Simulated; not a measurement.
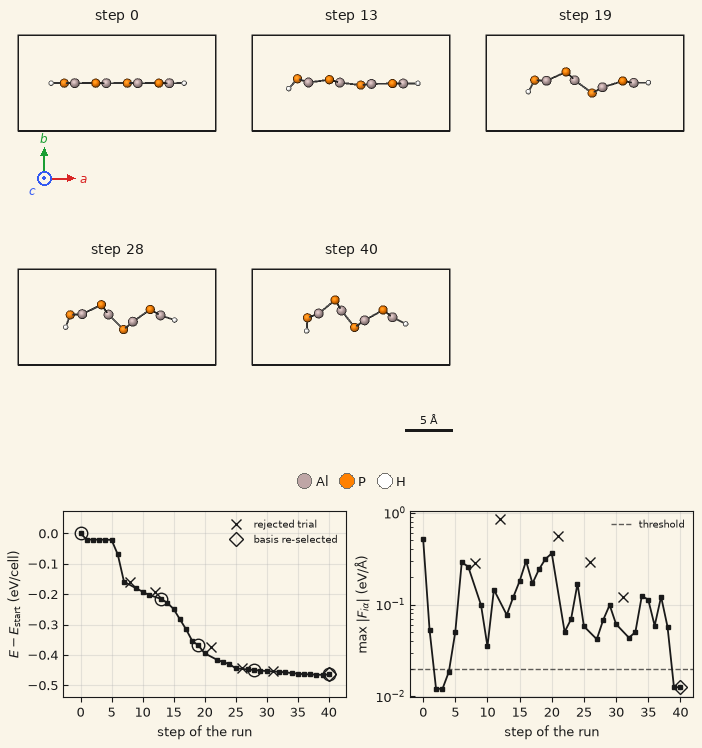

Frames of a relaxation of a wire of composition Al₂P₂H, marked on the history of the run. The picture is a ball-and-stick view of the 2 repeat of the cell, with the vacuum cut short, seen along the c axis.

Case: zigzag ribbon, 4 formula units a period, edges capped with H, edge spins parallel.

Level of theory: DFT PBE, scalar-relativistic, plane waves, PAW.

Input file:
```yaml
crystal:
  lattice:
    - [23.4, 0.0, 0.0]
    - [0.0, 9.3, 0.0]
    - [0.0, 0.0, 3.9395179293]
  atoms:
    - { symbol: Al, position: [0.3017537, 0.4998657827, 0.0] }
    - { symbol: Al, position: [0.4475538114, 0.4998657827, 0.5] }
    - { symbol: Al, position: [0.5933539227, 0.4998657827, 1.0] }
    - { symbol: Al, position: [0.739154034, 0.4998657827, 0.5], spin: 1.0 }
    - { symbol: P, position: [0.2531536629, 0.5001342173, 0.5], spin: 1.0 }
    - { symbol: P, position: [0.3989537742, 0.5001342173, 0.0] }
    - { symbol: P, position: [0.5447538856, 0.5001342173, 0.5] }
    - { symbol: P, position: [0.6905539969, 0.5001342173, 0.0] }
    - { symbol: H, position: [0.8075300612, 0.5000546148, 0.5] }
    - { symbol: H, position: [0.1924699388, 0.4999666288, 0.5] }
basis:
  ecutwfc: 420
kpoints:
  mp_grid: { grid: [1, 1, 14] }
hamiltonian:
  xc: pbe
scf:
  occupations: { method: gaussian, width: 0.05 }
output:
  forces: true
  stress: true
  eigenvalues: true
  populations: true
  write_density: true
  write_potential: true
  elf: true
  volumetric_format: npy
magnetization:
  spin_polarized: true
relax:
  adjacent_minimum: "off"
  f_tol: 0.02
  max_steps: 45
  cell: { fix: [a, b, alpha, beta, gamma], stress_tol: 0.03 }
```

Command:
```bash
dft run input.yaml --threads 4 --pin off --max-ram 11264MiB --backend cpu --events-out ev --progress --plain --runs-dir out
```

**What happens along the run?**

The energy falls by 0.464 eV per cell of the calculation in 34 accepted moves (40 points after the start). The largest force component goes from 0.52 to 0.013 eV/Å. The line search rejected the trial steps at points 8, 12, 21, 26, 31 of the run, counted from 0. The SCF was repeated once at an unchanged geometry on a basis and grid sized afresh for the cell, which shifted the energy by 1.3 meV per cell of the calculation at most. The largest move relative to the centre of the atoms is that of H10, 2.76 Å. By element the largest moves are H 2.76 Å, P 1.94 Å, Al 1.18 Å. Along the periodic axis the drawn cell goes c 7.879 → 7.662 Å (−2.8 %). Some distances before and after: Al2–P6 2.274 → 2.338 Å, Al3–P7 2.274 → 2.326 Å, Al1–P5 2.274 → 2.316 Å, Al4–P8 2.274 → 2.308 Å. Bond angles that change, for instance: Al1–P6–Al2 120.0° → 85.3°, Al2–P7–Al3 120.0° → 91.6°, Al3–P8–Al4 120.0° → 102.5°. The program noted that the starting moments weren't kept. Energy changes below include the shifts from bases selected anew. From step 0 to 13: H10 moves most (0.70 Å), energy −0.215 eV per cell of the calculation. From step 13 to 19: P atoms move most (0.91 Å), energy −0.153 eV per cell of the calculation. From step 19 to 28: P8 moves most (0.77 Å), energy −81.1 meV per cell of the calculation. From step 28 to 40: H10 moves most (0.86 Å), energy −14.4 meV per cell of the calculation.

| step | E − E(0), meV/atom | largest force component, eV/Å | note |
| --- | --- | --- | --- |
| 0 | 0.00 | 0.5167 |  |
| 1 | -2.01 | 0.0527 |  |
| 2 | -2.03 | 0.0122 |  |
| 3 | -2.04 | 0.0120 |  |
| 4 | -2.04 | 0.0186 |  |
| 5 | -2.12 | 0.0505 |  |
| 6 | -6.90 | 0.2877 |  |
| 7 | -15.87 | 0.2592 |  |
| 8 | -15.82 | 0.2840 | rejected |
| 9 | -18.09 | 0.0986 |  |
| 10 | -19.17 | 0.0350 |  |
| 12 | -19.38 | 0.8470 | rejected |
| 13 | -21.52 | 0.0771 |  |
| 15 | -24.86 | 0.1797 |  |
| 16 | -28.22 | 0.2977 |  |
| 18 | -35.36 | 0.2408 |  |
| 19 | -36.87 | 0.3126 |  |
| 21 | -37.35 | 0.5647 | rejected |
| 23 | -42.37 | 0.0692 |  |
| 24 | -43.01 | 0.1687 |  |
| 26 | -44.28 | 0.2880 | rejected |
| 27 | -44.77 | 0.0419 |  |
| 29 | -45.14 | 0.0988 |  |
| 31 | -45.15 | 0.1218 | rejected |
| 32 | -45.55 | 0.0435 |  |
| 34 | -45.98 | 0.1239 |  |
| 35 | -46.14 | 0.1131 |  |
| 37 | -46.39 | 0.1218 |  |
| 38 | -46.48 | 0.0572 |  |
| 40 | -46.42 | 0.0126 | same geometry, new basis |

Run time: the PBE cell relaxation behind this (10 atoms in its input) took 34 min of wall time on 4 threads of Intel Xeon at 2.5 GHz (Skylake/Cascade Lake), with a peak memory of 1.4 GiB. The host was shared, and the program was a development build.
